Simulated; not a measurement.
# Geometry relaxation, with input and output: TiO2 (part 1 of 2)

The run: geometry relaxation of TiO2 (P4₂/mnm, 6 atoms in the cell). Method and program: DFT PBEsol, scalar-relativistic, plane waves, PAW, no spin polarisation.

The structure was built on a prototype by a generator; it need not be a known phase.

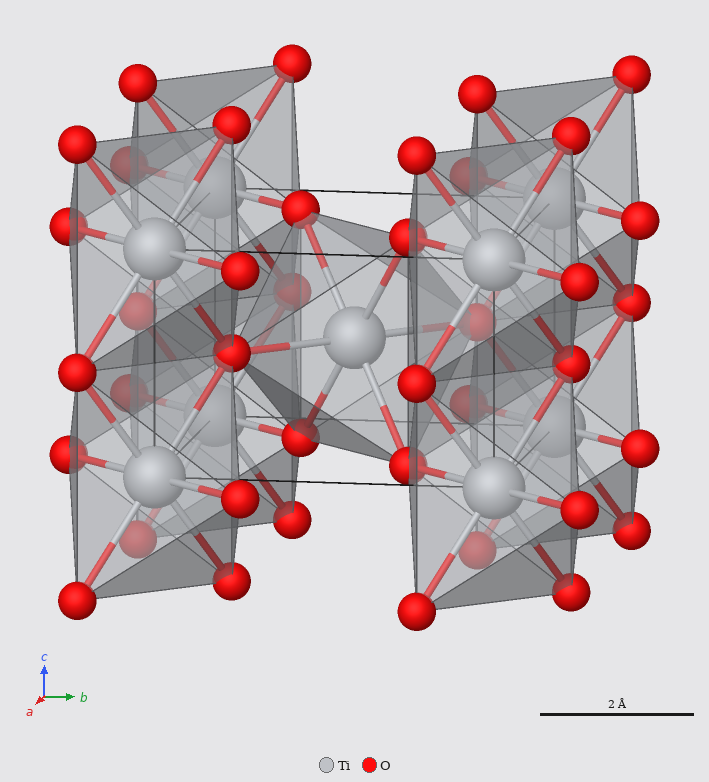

**Figure 1.** The input geometry (polyhedral view of the cell of the calculation, seen slightly off an axis; polyhedra are completed across the faces of the cell).

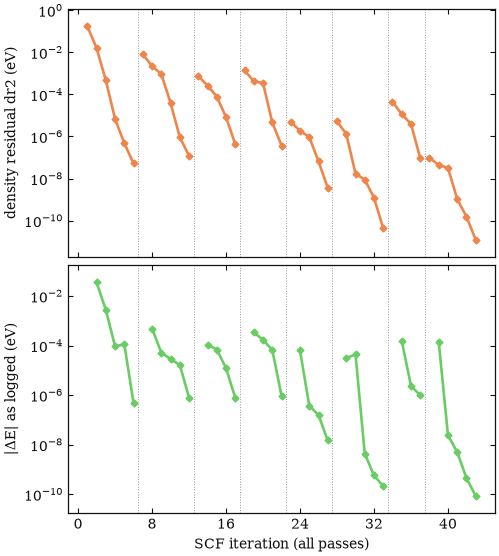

**Figure 2.** Convergence of the self-consistent field: density residual dr2 and size of the energy change against the SCF iteration. The dotted lines part the SCF passes of the relaxation: geometry steps, rejected trials and re-solves on a re-selected basis. The 8 passes take 4 to 6 iterations each, 43 in all.

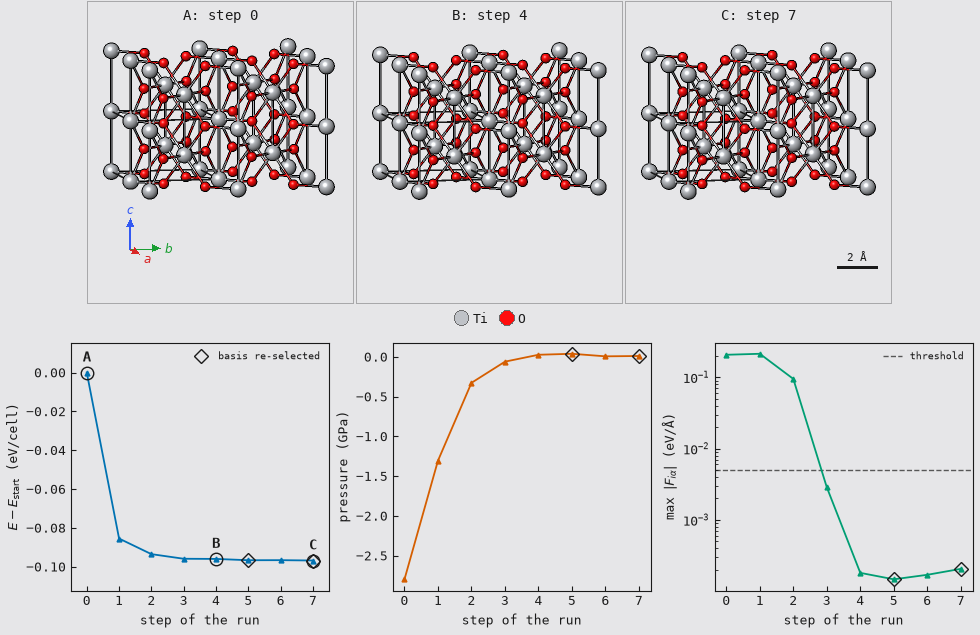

**Figure 3.** Frames of the relaxation (ball-and-stick view of the cell of the calculation, repeated 2 × 2 × 2, seen slightly off an axis) above the curves, on which the letters mark them (the first geometry is step 0 here and step 1 in the log).

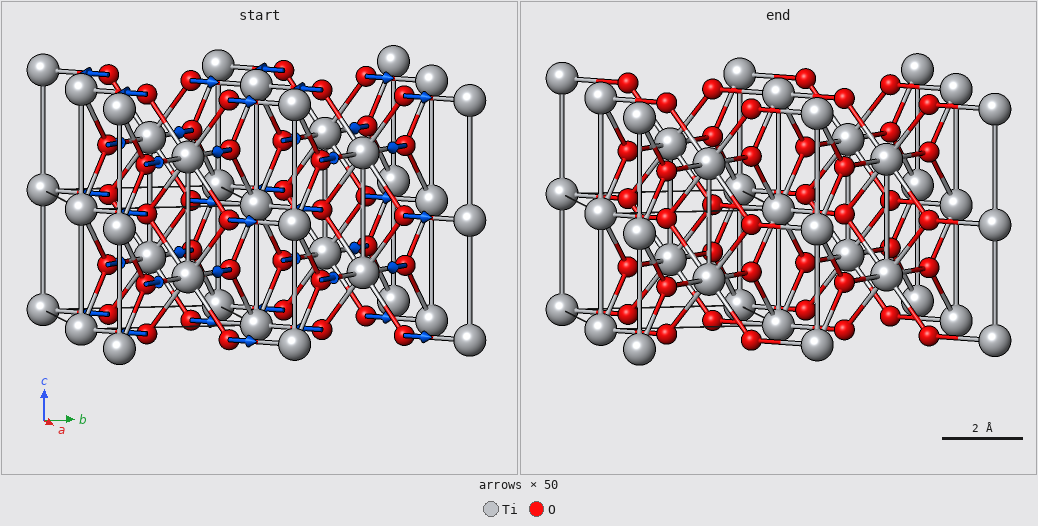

**Figure 4.** Before (left) and after (right) the relaxation, at one scale (ball-and-stick view of the cell of the calculation, repeated 2 × 2 × 2, seen slightly off an axis). The blue arrows give the displacements (without the part carried along by the change of the cell), magnified 50 times. The energy falls by 96.6 meV per cell of the calculation in 5 geometry steps. Largest force component: 0.21 eV/Å at the start, 0.00021 eV/Å at the end. Pressure: −2.80 GPa at the start and 0.01 GPa at the end. 1 further SCF at an unchanged geometry re-selected the plane-wave basis for the new cell. The largest moves relative to the cell, 0.017 Å, are those of O3, O4, O5 and O6. Ti stays in place. The drawn cell changes as follows: a = b 4.526 → 4.591 Å (+1.4 %), c 3.044 → 2.939 Å (−3.5 %); the volume changes by −0.7 %. Among the contacts that change: Ti1–Ti1 3.044 → 2.939 Å, Ti1–O4 1.960 → 1.942 Å, Ti1–O3 1.966 → 1.977 Å. Among the angles that change: Ti2–O3–Ti2 101.9° → 98.3°. The space group stays P4_2/mnm (No. 136). The energy change given includes the shifts at the re-selections in mid-walk, which come without any move. A last SCF at the same geometry on a re-selected plane-wave basis shifts the energy by −0.2 meV per cell of the calculation. (Atoms are counted from 1 in the order of the input.)

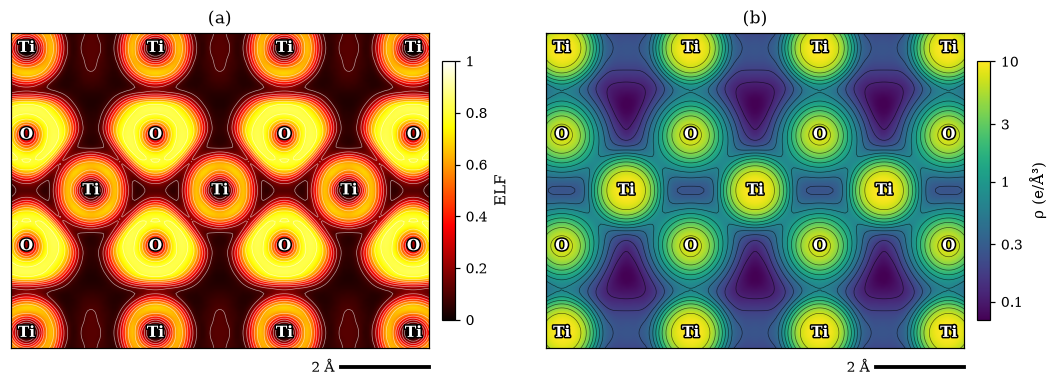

**Figure 5.** (a) ELF; (b) valence charge density (pseudo) on the (110) plane of the conventional cell. Ti–O (1.94 Å): ρ at the midpoint is about 0.74 e/Å³; the ELF is about 0.20 at the midpoint. Ti–Ti (2.94 Å): the density is about 0.26 e/Å³ at the midpoint; the ELF is about 0.10 at the midpoint. Away from the nuclei the density in this plane falls to 0.07 e/Å³ at its lowest. The strong features right at Ti lie inside the PAW spheres (semicore, d or f shells) and say nothing about bonding. The plotted fields are those of the smooth pseudo-waves, so they aren't physical inside the PAW spheres.

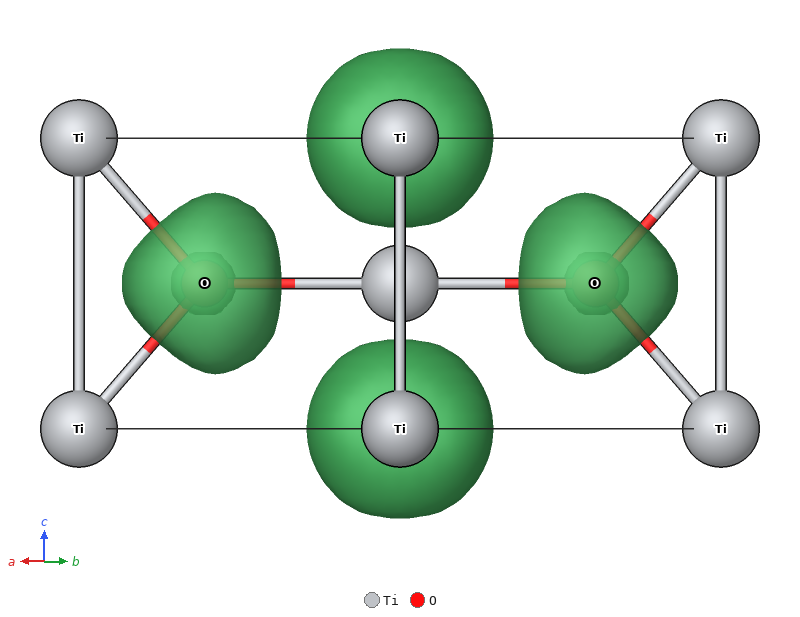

**Figure 6.** Isosurface of the electron localisation function at 0.65 (green), seen along [110]. Only the valence region is drawn (cores and ρ < 0.01 e/Å³ removed). Sticks mark near contacts. The outline is the cell set on symmetry axes. Along the contacts the grid gives the following. Ti–O (1.94 Å): the ELF is about 0.20 at the midpoint. Ti–Ti (2.94 Å): the ELF is about 0.10 at the midpoint.

The input that produced these results follows, with the program's output.

### Input file
```yaml
crystal:
  lattice:
    - [4.52630967, 0.0, 0.0]
    - [0.0, 4.52630967, 0.0]
    - [0.0, 0.0, 3.04412954]
  atoms:
    - { symbol: Ti, position: [0.0, 0.0, 0.0] }
    - { symbol: Ti, position: [0.5, 0.5, 0.5] }
    - { symbol: O, position: [0.3071, 0.3071, 0.0] }
    - { symbol: O, position: [0.1929, 0.8071, 0.5] }
    - { symbol: O, position: [0.6929, 0.6929, 0.0] }
    - { symbol: O, position: [0.8071, 0.1929, 0.5] }
basis:
  ecutwfc: 420
kpoints:
  mp_grid: { grid: [6, 6, 10] }
hamiltonian:
  xc: pbesol
scf:
  occupations: { method: gaussian, width: 0.02 }
output:
  forces: true
  stress: true
  eigenvalues: true
  write_density: true
  write_potential: true
  elf: true
  volumetric_format: npy
relax:
  adjacent_minimum: "off"
  f_tol: 0.005
  max_steps: 80
  cell: { stress_tol: 0.05 }
```

Launched with:
```bash
dft run input.yaml --threads 2 --pin off --max-ram 5120MiB --backend cpu --events-out ev --progress --plain --runs-dir out
```

### Log
```
Engine: dft, x86_64-unknown-linux-gnu
Pseudopotentials: kind: paw
Pseudopotential: Ti, paw, valence charge 12, recommended cutoff 420 eV (normal), Ti.paw
Pseudopotential: O, paw, valence charge 6, recommended cutoff 420 eV (normal), O.paw
Functional definition: PBEsol
  exchange = pbesol_x
  correlation = pbesol_c
Crystal: 6 atoms, lattice volume = 62.367 Å³
Basis set: ecut = 420 eV, 1211 PW (Γ), exchange–correlation on 64×64×48 points (8 copies of the dense FFT grid, shifted against one another)
Bands: 30, of which v1, the nominal top of the filled ones, is band 24 counted from 1 (23 counted from 0)
Symmetry: 16 space group operations
Space group: P42/mnm (ITA 136), of the structure as read, at distance tolerance 4.0e-5 Å
k-points: 60 of 360
Non-local potential: Ti, projectors of the file, l = 0: 3, l = 1: 2, l = 2: 3, l = 3: 1
Non-local potential: O, projectors of the file, l = 0: 2, l = 1: 2, l = 2: 1
PAW form: soft (Blöchl's): semilocal exchange-correlation on the pseudo side does not see the compensation charge
PAW frozen core: Ti, regenerated for the run's functional, and the local potential with it (the file was generated under x = pbe(κ = 0.804, μ = 0.2195149727645171), c = pbe(β = 0.06672455060314922))
PAW frozen core: O, regenerated for the run's functional, and the local potential with it (the file was generated under x = pbe(κ = 0.804, μ = 0.2195149727645171), c = pbe(β = 0.06672455060314922))
PAW one-centre angular grid: Ti, 590 points (default); XC on 64 Gauss nodes
PAW one-centre angular grid: O, 110 points (default); XC on 64 Gauss nodes
Initial density: superposition of atomic densities (neutral atoms: chi_scale 0, normalization atom), corrected by the library's trained network
Initial wavefunctions: pseudopotential atomic-orbital guess
Functional: x = pbesol(κ = 0.804, μ = 0.12345679012345678), c = pbesol(β = 0.046)
SCF iter   1: F=—  HF=-7199.548427 eV  |F-HF|=—  |Δ(HF+E_count)|=         —  Δρ=1.83e-2  dr2=1.74e-1  ethr=1.77e-3  ⟨swp⟩=5.7  Hψ=7379  notcnv=0
preconditioner: auto → Resta (q_TF=auto, 2.612 Å⁻¹)  ε∞=9.3  [insulator: Δε(μ)=1.677 eV  Ē_g=9.254 eV  σ=0.020 eV  W_gap=1.00  n_scr=18 (ndim 8)  ℏωp=26.6 eV  f_vac=0.009  D(μ)=0.00/eV (n_scr^D=0)  ε∞_Penn≈9.3]
SCF iter   2: F=—  HF=-7199.513230 eV  |F-HF|=—  |Δ(HF+E_count)|=   3.52e-2  Δρ=5.15e-3  dr2=1.60e-2  ethr=3.62e-4  ⟨swp⟩=3.0  Hψ=3361  notcnv=0  defer=98
SCF iter   3: F=—  HF=-7199.510519 eV  |F-HF|=—  |Δ(HF+E_count)|=   2.71e-3  Δρ=1.17e-3  dr2=4.62e-4  ethr=3.34e-5  ⟨swp⟩=2.0  Hψ=2752  notcnv=0  defer=98
SCF iter   4: F=—  HF=-7199.510612 eV  |F-HF|=—  |Δ(HF+E_count)|=   9.29e-5  Δρ=1.14e-4  dr2=6.75e-6  ethr=9.62e-7  ⟨swp⟩=2.3  Hψ=2584  notcnv=0  defer=98
SCF iter   5: F=—  HF=-7199.510500 eV  |F-HF|=—  |Δ(HF+E_count)|=   1.12e-4  Δρ=2.85e-5  dr2=4.70e-7  ethr=1.41e-8  ⟨swp⟩=2.2  Hψ=2644  notcnv=0  defer=98
SCF iter   6: F=-7199.510500 eV  HF=-7199.510500 eV  |F-HF|=1.22e-8  |Δ(HF+E_count)|=   4.66e-7  Δρ=7.52e-6  dr2=5.20e-8  ethr=2.08e-10  ⟨swp⟩=11.9  Hψ=11955  notcnv=0
SCF 1 converged in 6 iterations: F = -7199.510500 eV  dr2 = 5.20e-8
  greatest PAW one-centre occupation: 0.999 electrons in one spin orbital (limit 2), on the Ti atom at site 0 (counted from 0), in its partial waves of l = 0
relax step   1: F+E_penalty+E_count = -7199.51050049 eV  Δ(F+E_penalty+E_count) = +0.000e0 eV  max|allowed force component| = 2.075e-1 eV/Å  Δτ_max = 0.0000 Å  P = -2.797 GPa  Ω = 62.367 Å³  (6 SCF iters, dr2 threshold 1.00e-7 eV, accepted)
Crystal: 6 atoms, lattice volume = 62.090 Å³
Basis set: ecut = 420 eV, 1185 PW (Γ), exchange–correlation on 64×64×48 points (8 copies of the dense FFT grid, shifted against one another)
Initial density: handed on by an earlier stage of this run
Initial wavefunctions: those handed on with the density
iter 1 solved again at ethr=1.61e-5 eV; its pass at ethr=3.10e-3 eV (dr2=7.73e-3 eV) is discarded
SCF iter   1: F=—  HF=-7199.596365 eV  |F-HF|=—  |Δ(HF+E_count)|=         —  Δρ=4.89e-3  dr2=7.91e-3  ethr=1.61e-5  ⟨swp⟩=2.0  Hψ=10650  notcnv=0
preconditioner: auto → Resta (q_TF=auto, 2.614 Å⁻¹)  ε∞=9.0  [insulator: Δε(μ)=1.737 eV  Ē_g=9.423 eV  σ=0.020 eV  W_gap=1.00  n_scr=18 (ndim 8)  ℏωp=26.7 eV  f_vac=0.012  D(μ)=0.00/eV (n_scr^D=0)  ε∞_Penn≈9.0]
SCF iter   2: F=—  HF=-7199.595880 eV  |F-HF|=—  |Δ(HF+E_count)|=   4.85e-4  Δρ=2.70e-3  dr2=2.24e-3  ethr=1.61e-5  ⟨swp⟩=2.0  Hψ=2837  notcnv=0
SCF iter   3: F=—  HF=-7199.595932 eV  |F-HF|=—  |Δ(HF+E_count)|=   5.16e-5  Δρ=1.44e-3  dr2=9.25e-4  ethr=4.66e-6  ⟨swp⟩=2.0  Hψ=2881  notcnv=0
SCF iter   4: F=—  HF=-7199.595960 eV  |F-HF|=—  |Δ(HF+E_count)|=   2.85e-5  Δρ=2.78e-4  dr2=3.91e-5  ethr=1.93e-6  ⟨swp⟩=2.5  Hψ=2640  notcnv=0
SCF iter   5: F=—  HF=-7199.595977 eV  |F-HF|=—  |Δ(HF+E_count)|=   1.65e-5  Δρ=5.06e-5  dr2=9.14e-7  ethr=8.14e-8  ⟨swp⟩=2.5  Hψ=3050  notcnv=0
SCF iter   6: F=-7199.595977 eV  HF=-7199.595977 eV  |F-HF|=9.18e-8  |Δ(HF+E_count)|=   7.83e-7  Δρ=1.43e-5  dr2=1.21e-7  ethr=1.25e-9  ⟨swp⟩=9.1  Hψ=12151  notcnv=0
SCF 2 converged in 6 iterations: F = -7199.595977 eV  dr2 = 1.21e-7
  greatest PAW one-centre occupation: 0.999 electrons in one spin orbital (limit 2), on the Ti atom at site 1 (counted from 0), in its partial waves of l = 0
relax step   2: F+E_penalty+E_count = -7199.59597738 eV  Δ(F+E_penalty+E_count) = -8.548e-2 eV  max|allowed force component| = 2.143e-1 eV/Å  Δτ_max = 0.0315 Å  P = -1.306 GPa  Ω = 62.090 Å³  energy of the carried Pulay correction = +1.371e-3 eV  (6 SCF iters, dr2 threshold 6.00e-7 eV, accepted)
Crystal: 6 atoms, lattice volume = 61.885 Å³
Basis set: ecut = 420 eV, 1193 PW (Γ), exchange–correlation on 64×64×48 points (8 copies of the dense FFT grid, shifted against one another)
iter 1 solved again at ethr=1.71e-6 eV; its pass at ethr=3.10e-3 eV (dr2=8.21e-4 eV) is discarded
SCF iter   1: F=—  HF=-7199.604196 eV  |F-HF|=—  |Δ(HF+E_count)|=         —  Δρ=1.30e-3  dr2=7.56e-4  ethr=1.71e-6  ⟨swp⟩=2.0  Hψ=9851  notcnv=0
preconditioner: auto → Resta (q_TF=auto, 2.615 Å⁻¹)  ε∞=8.9  [insulator: Δε(μ)=1.826 eV  Ē_g=9.474 eV  σ=0.020 eV  W_gap=1.00  n_scr=18 (ndim 8)  ℏωp=26.7 eV  f_vac=0.011  D(μ)=0.00/eV (n_scr^D=0)  ε∞_Penn≈8.9]
SCF iter   2: F=—  HF=-7199.604089 eV  |F-HF|=—  |Δ(HF+E_count)|=   1.07e-4  Δρ=6.94e-4  dr2=2.59e-4  ethr=1.58e-6  ⟨swp⟩=2.0  Hψ=2750  notcnv=0
SCF iter   3: F=—  HF=-7199.604020 eV  |F-HF|=—  |Δ(HF+E_count)|=   6.90e-5  Δρ=3.82e-4  dr2=7.90e-5  ethr=5.40e-7  ⟨swp⟩=2.1  Hψ=2259  notcnv=0
SCF iter   4: F=—  HF=-7199.604008 eV  |F-HF|=—  |Δ(HF+E_count)|=   1.22e-5  Δρ=1.03e-4  dr2=8.18e-6  ethr=1.65e-7  ⟨swp⟩=2.6  Hψ=2824  notcnv=0
SCF iter   5: F=-7199.604007 eV  HF=-7199.604007 eV  |F-HF|=9.49e-8  |Δ(HF+E_count)|=   7.65e-7  Δρ=2.26e-5  dr2=4.28e-7  ethr=1.25e-9  ⟨swp⟩=6.9  Hψ=11674  notcnv=0
SCF 3 converged in 5 iterations: F = -7199.604007 eV  dr2 = 4.28e-7
relax step   3: F+E_penalty+E_count = -7199.60400692 eV  Δ(F+E_penalty+E_count) = -8.030e-3 eV  max|allowed force component| = 9.518e-2 eV/Å  Δτ_max = 0.0079 Å  P = -0.327 GPa  Ω = 61.885 Å³  energy of the carried Pulay correction = +2.391e-3 eV  (5 SCF iters, dr2 threshold 6.00e-7 eV, accepted)
Crystal: 6 atoms, lattice volume = 61.937 Å³
iter 1 solved again at ethr=2.40e-6 eV; its pass at ethr=3.10e-3 eV (dr2=1.15e-3 eV) is discarded
SCF iter   1: F=—  HF=-7199.606961 eV  |F-HF|=—  |Δ(HF+E_count)|=         —  Δρ=1.46e-3  dr2=1.37e-3  ethr=2.40e-6  ⟨swp⟩=2.0  Hψ=9772  notcnv=0
preconditioner: auto → Resta (q_TF=auto, 2.615 Å⁻¹)  ε∞=8.9  [insulator: Δε(μ)=1.853 eV  Ē_g=9.475 eV  σ=0.020 eV  W_gap=1.00  n_scr=18 (ndim 8)  ℏωp=26.7 eV  f_vac=0.013  D(μ)=0.00/eV (n_scr^D=0)  ε∞_Penn≈8.9]
SCF iter   2: F=—  HF=-7199.606620 eV  |F-HF|=—  |Δ(HF+E_count)|=   3.42e-4  Δρ=8.20e-4  dr2=4.24e-4  ethr=2.40e-6  ⟨swp⟩=2.5  Hψ=2584  notcnv=0
SCF iter   3: F=—  HF=-7199.606451 eV  |F-HF|=—  |Δ(HF+E_count)|=   1.69e-4  Δρ=7.42e-4  dr2=3.42e-4  ethr=8.83e-7  ⟨swp⟩=2.0  Hψ=2977  notcnv=0
SCF iter   4: F=—  HF=-7199.606385 eV  |F-HF|=—  |Δ(HF+E_count)|=   6.63e-5  Δρ=1.12e-4  dr2=4.65e-6  ethr=7.12e-7  ⟨swp⟩=2.1  Hψ=2384  notcnv=0
SCF iter   5: F=-7199.606386 eV  HF=-7199.606386 eV  |F-HF|=3.40e-8  |Δ(HF+E_count)|=   9.46e-7  Δρ=2.62e-5  dr2=3.70e-7  ethr=1.25e-9  ⟨swp⟩=6.7  Hψ=12183  notcnv=0
SCF 4 converged in 5 iterations: F = -7199.606386 eV  dr2 = 3.70e-7
relax step   4: F+E_penalty+E_count = -7199.60638582 eV  Δ(F+E_penalty+E_count) = -2.379e-3 eV  max|allowed force component| = 2.874e-3 eV/Å  Δτ_max = 0.0064 Å  P = -0.060 GPa  Ω = 61.937 Å³  energy of the carried Pulay correction = +2.132e-3 eV  (5 SCF iters, dr2 threshold 6.00e-7 eV, accepted)
Crystal: 6 atoms, lattice volume = 61.923 Å³
iter 1 solved again at ethr=9.53e-9 eV; its pass at ethr=3.10e-3 eV (dr2=4.57e-6 eV) is discarded
```

Cost: the PBEsol cell relaxation behind this (6 atoms in its input) took 38 s (wall time) on 2 threads of Intel Xeon at 2.7 GHz, with a peak memory of 0.45 GiB. The host was shared with other jobs. The program was a development build.
